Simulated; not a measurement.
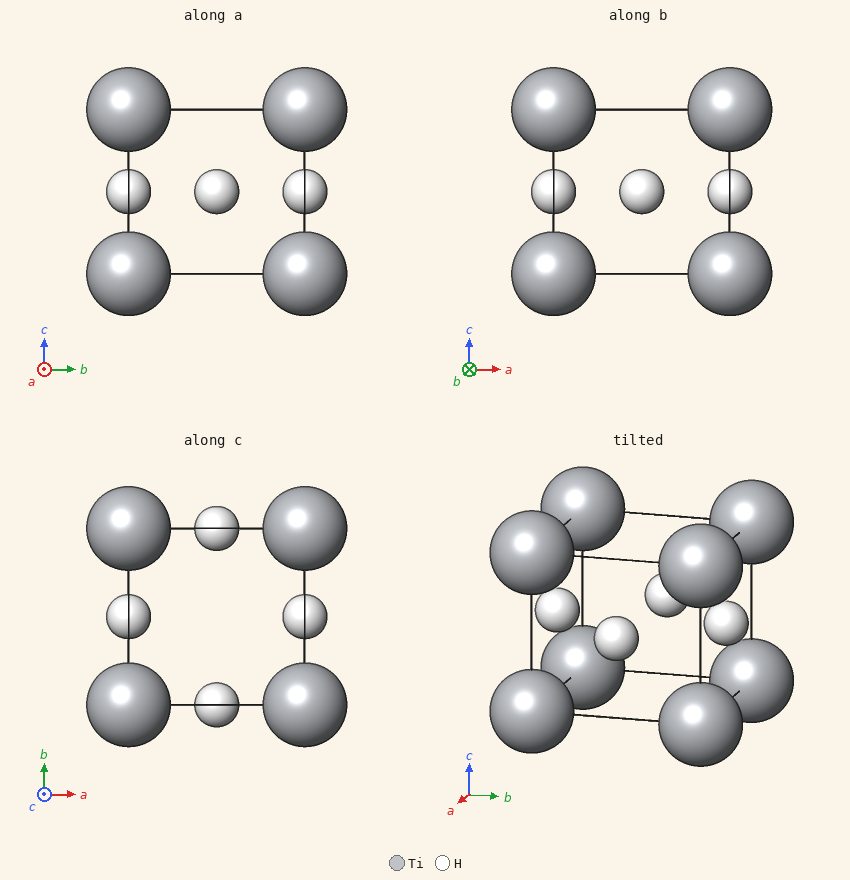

Crystal structure, spheres-only style, seen along the a axis, along the b axis, along the c axis and slightly off an axis. The conventional unit cell is outlined; an atom on or near a face, edge or corner is repeated at each equivalent position.

Lattice parameters: a = 2.930 Å, b = 2.930 Å, c = 2.727 Å, α = 90.00°, β = 90.00°, γ = 90.00°.

Q: From the views, write a table of Wyckoff sites.

A: Space group P4/mmm (No. 123).
```tsv
atom	site	x	y	z
Ti	1a	0.0000	0.0000	0.0000
H	2e	0.5000	0.0000	0.5000
```

It derives from a random cell made by a generator, so it need not be a real form of the compound. Earlier steps of the study may have refined or changed the cell and positions. A calculation with the program used it as input.

Time and hardware: the PBE single point behind this (3 atoms in its input) took 2.8 s on one thread of Arm Neoverse V2, with a peak memory of 0.27 GiB. The host was shared, and the program was a development build.
